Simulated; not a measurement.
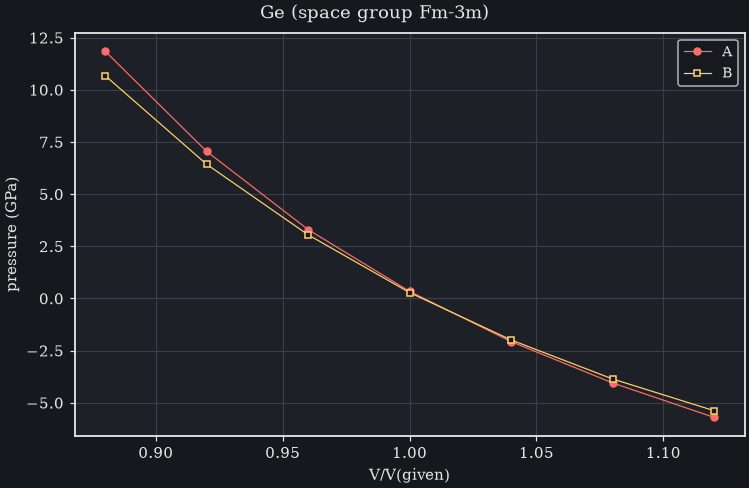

The plot gives the computed pressure against V/V(given), with one curve for each functional, for Ge (space group Fm-3m). The labels are replaced by letters. In alphabetical order the cases are: PBE; r2SCAN.

Method: plane-wave DFT, scalar-relativistic PAW made under PBE with cores redone for the functional, no dispersion; the given relaxed cell is scaled uniformly, energy at zero smearing counts from the unscaled cell, pressure at the given Fermi-Dirac smearing is positive in compression. All runs: no spin polarisation.

smearing width 0.1 eV; k mesh 14×14×14.

Which letter stands for which functional?

Answer. A: r2SCAN; B: PBE.

Cost: 14 timed runs behind this took 2.2 to 5.6 s of wall time each (median 3.9 s), on one thread of Intel Xeon Platinum 8259CL (Skylake/Cascade Lake). The hosts were shared, and the program was a development build.
